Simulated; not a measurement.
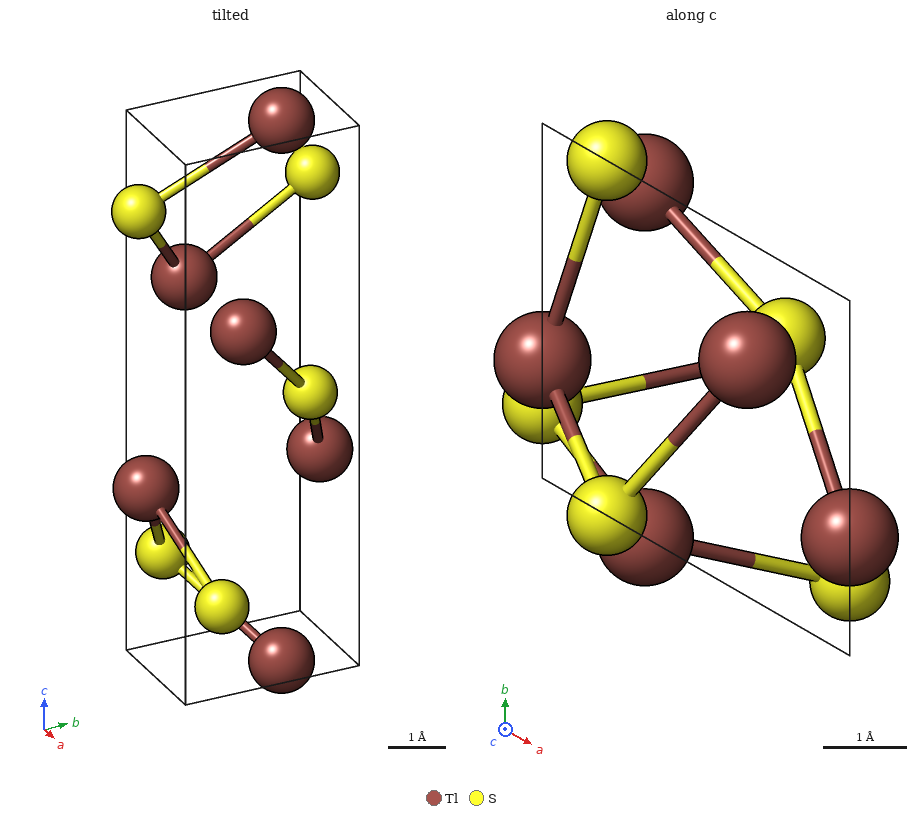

Drawn in the ball-and-stick manner and seen slightly off an axis and along the c axis. The conventional unit cell is drawn as a box. Cell: a = 4.31 Å, b = 4.31 Å, c = 9.88 Å, α = 90.00°, β = 90.00°, γ = 120.00°.

The picture shows a generated cell, made by putting these elements into a known structure type (the compound may or may not exist in this form); the geometry isn't optimised. It was run through an electronic-structure code as a DFT input.

Describe the crystal.

Answer. The material is TlS. The atoms follow space group P3_121 (No. 152); the Bravais lattice is primitive hexagonal. One cell contains 3 Tl, 3 S, 6 atoms in all. Around each Tl lie four S in a distorted square planar arrangement at about 2.6 to 3.0 Å. The coordination shell of S holds four Tl at about 2.6 to 3.0 Å. The bonds build a three-dimensional framework.

Computed with an electronic-structure code, DFT, PAW plane waves, r2SCAN, spin-orbit. Settings: 500 eV cutoff, an 8×8×3 k-point grid, Fermi-Dirac smearing of 0.075 eV, no moments seeded, so the run stays non-magnetic, spinor wavefunctions.

Is the electronic structure metallic or gapped?

Answer. No gap: in this calculation bands cross the Fermi level.

What are the atomic charges by Bader's partition?

Answer. Tl +0.73 e; S -0.73 e.

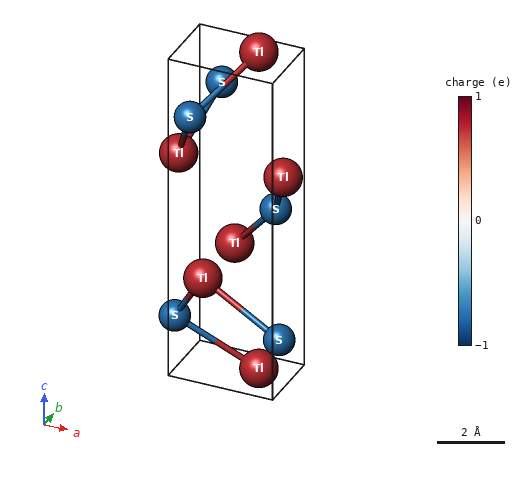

The atoms coloured by those charges. The run's cell of 6 atoms is drawn, so axes and origin can differ from the first picture.

Can this geometry be taken as optimised?

Answer. No. The largest force is 1.19 eV/Å, on S. The pressure is 0.5 GPa. The stress isn't hydrostatic: its largest component is 3.8 GPa in size.

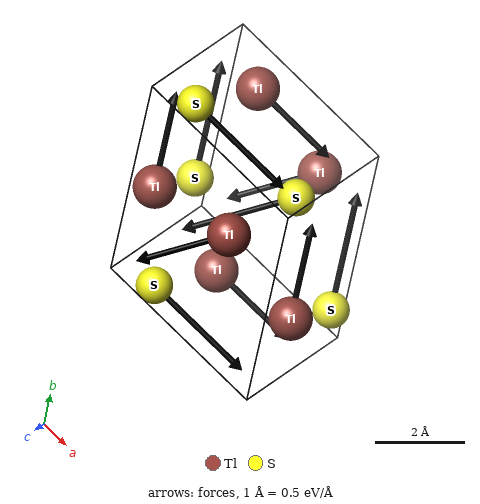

The forces as arrows. The run's cell of 6 atoms is drawn, so axes and origin can differ from the first picture.

Run time: the run behind this (6 atoms in its input) took 99 s (wall time) on 2 threads (processor not recorded). The program was a development build.
